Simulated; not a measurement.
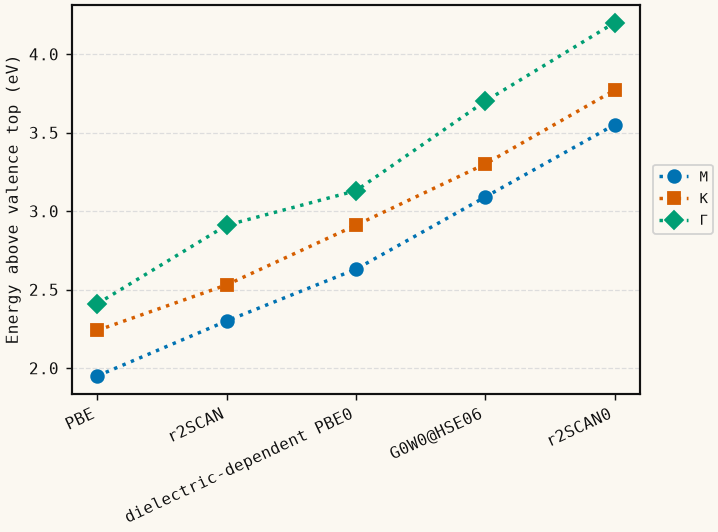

Lowest conduction level at each named k point, counted from the valence-band top at Γ, by several methods on one cell of wurtzite AlP, space group P6_3mc, 4 atoms in the cell, relaxed with r2SCAN; a = 3.867 Å, c = 6.352 Å (hexagonal axes). All runs are without spin-orbit coupling and carry no moments.

| method | program | M (eV) | K (eV) | Γ (eV) |
| --- | --- | --- | --- | --- |
| PBE | unnamed code | 1.95 | 2.24 | 2.41 |
| r2SCAN | unnamed code | 2.30 | 2.53 | 2.91 |
| dielectric-dependent PBE0 | unnamed code | 2.63 | 2.91 | 3.13 |
| G0W0@HSE06 | unnamed code | 3.09 | 3.30 | 3.70 |
| r2SCAN0 | unnamed code | 3.55 | 3.77 | 4.20 |

Question: Estimate the G0W0@r2SCAN values. It was run as: r2SCAN, built-in PAW set, 6×6×2 k mesh, 500 eV cutoff, fixed occupations, G0W0 with empty bands 309, screening cutoff 140 eV and frequency treatment contour deformation.

Answer: It starts from r2SCAN, whose row gives 2.30 eV at M. G0W0@r2SCAN gives 2.95 eV at M, 3.16 eV at K and 3.57 eV at Γ, which is +0.65 eV from r2SCAN at M.

Question: Does G0W0@r2SCAN shift these levels rigidly from r2SCAN?

Answer: The shifts are +0.65 eV at M, +0.63 eV at K and +0.66 eV at Γ, and at points that aren't plotted +0.69 eV (A), +0.62 eV (L) and +0.70 eV (H): over the named points that both runs hold, a spread of 0.08 eV on a mean of 0.66 eV, so one shift describes them well.

Question: How do the methods rank at M?

Answer: From low to high: PBE 1.95, r2SCAN 2.30, dielectric-dependent PBE0 2.63, G0W0@r2SCAN 2.95, G0W0@HSE06 3.09, r2SCAN0 3.55 eV.

Settings. PBE: built-in PAW set, 12×12×4 k mesh, 420 eV cutoff, Fermi-Dirac smearing of 0.02 eV. r2SCAN: built-in PAW set, 12×12×4 k mesh, 500 eV cutoff, fixed occupations. dielectric-dependent PBE0: built-in PAW set, 6×6×4 k mesh, 420 eV cutoff, fixed occupations. G0W0@HSE06: HSE06, built-in PAW set, 6×6×2 k mesh, 420 eV cutoff, fixed occupations, G0W0 with empty bands 309, screening cutoff 140 eV and frequency treatment contour deformation. r2SCAN0: built-in PAW set, 6×6×4 k mesh, 500 eV cutoff, fixed occupations.

These are six of the 11 methods that were run on this cell. The usual form of AlP is zincblende. r2SCAN, dielectric-dependent PBE0, G0W0@r2SCAN, G0W0@HSE06 and r2SCAN0: the PAW data sets were made with another functional. LDA, GGA and most meta-GGA functionals understate gaps. dielectric-dependent PBE0 and r2SCAN0: the k mesh is thin for exact exchange. G0W0@r2SCAN: the k mesh is coarse, so the values aren't converged. G0W0@HSE06: the k mesh is coarse, so the values aren't converged, least of all with exact exchange. The GW values are at finite bands, cutoffs and mesh, short of the basis limit.

Time and hardware: 6 timed runs behind this (inputs of 4 atoms) took 7 s to 3.3 min of wall time each (median 1.8 min), on 2 threads of Arm Neoverse V1 or Intel Xeon Platinum 8488C (Sapphire Rapids). Of these: PBE band structure, 7 s; r2SCAN single point, 12 s; r2SCAN0 single point, 1.8 min. Launch command of the longest: `dft run input.yaml --threads 2 --pin off --max-ram 3686MiB --backend cpu --events-out ev --progress --plain --runs-dir out`. This isn't a like-for-like benchmark. The hosts were shared, so the times are rough. The program was a development build.
